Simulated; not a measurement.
System: BaF₂, space group Fm-3m (No. 225) (cell built by us, not taken from a database).

Input of the run:
```
crystal:
  lattice:
    - [0.0, 3.0973169615, 3.0973169615]
    - [3.0973169615, 0.0, 3.0973169615]
    - [3.0973169615, 3.0973169615, 0.0]
  atoms:
    - { symbol: Ba, position: [0.0, 0.0, 0.0] }
    - { symbol: F, position: [0.25, 0.25, 0.25] }
    - { symbol: F, position: [0.75, 0.75, 0.75] }
basis:
  ecutwfc: 500
  ecutrho_ratio: 4
kpoints:
  mp_grid: { grid: [6, 6, 6] }
hamiltonian:
  xc: r2scan
scf:
  occupations: { method: gaussian, width: 0.05 }
output: {}
phonons:
  method: fd
  supercell: [2, 2, 2]
  qpath:
    path:
      - [[0.0, 0.0, 0.0], [0.5, 0.0, 0.5], [0.625, 0.25, 0.625]]
      - [[0.375, 0.375, 0.75], [0.0, 0.0, 0.0], [0.5, 0.5, 0.5], [0.5, 0.25, 0.75], [0.5, 0.0, 0.5]]
    npoints: 6
  temperatures: { t_min: 0, t_max: 1000, t_step: 100 }
```

Command:
```bash
dft run input.yaml --threads 4 --pin off --max-ram 7168MiB --backend cpu --events-out ev --progress --plain --runs-dir out
```

How it was computed, with an electronic-structure code: plane-wave density functional theory, PAW datasets, Gaussian smearing 0.05 eV: harmonic lattice thermodynamics at fixed volume from displacements in the supercell given. Level: r2SCAN, no spin polarisation.

- PAW set: soft_2
- wave cutoff: 500 eV
- symmetry use: detected
- k mesh of unit cell: 6×6×6
- supercell: (2, 2, 2)

Predict the phonon free energy against temperature. The temperature takes the values 100, 200, 300, 400, 500, 600, 700, 800, 900, 1000 K.

The phonon free energy falls from 30 meV/atom at temperature 100 K to −371 meV/atom at 1000 K. The zero point phonon energy is 33.8 meV/atom.

```json
{"temperature (K)": "100", "phonon free energy (meV/atom)": "30"}
{"temperature (K)": "200", "phonon free energy (meV/atom)": "13"}
{"temperature (K)": "300", "phonon free energy (meV/atom)": "-15"}
{"temperature (K)": "400", "phonon free energy (meV/atom)": "-52"}
{"temperature (K)": "500", "phonon free energy (meV/atom)": "-95"}
{"temperature (K)": "600", "phonon free energy (meV/atom)": "-142"}
{"temperature (K)": "700", "phonon free energy (meV/atom)": "-194"}
{"temperature (K)": "800", "phonon free energy (meV/atom)": "-250"}
{"temperature (K)": "900", "phonon free energy (meV/atom)": "-309"}
{"temperature (K)": "1000", "phonon free energy (meV/atom)": "-371"}
```

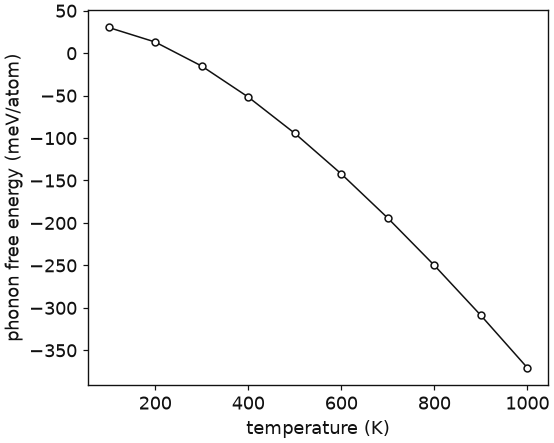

Run time: the r2SCAN phonon run behind this needed 4.1 min on 4 threads of Arm Neoverse V1, with a peak memory of 5.6 GiB. The host was shared, and the program was a development build.
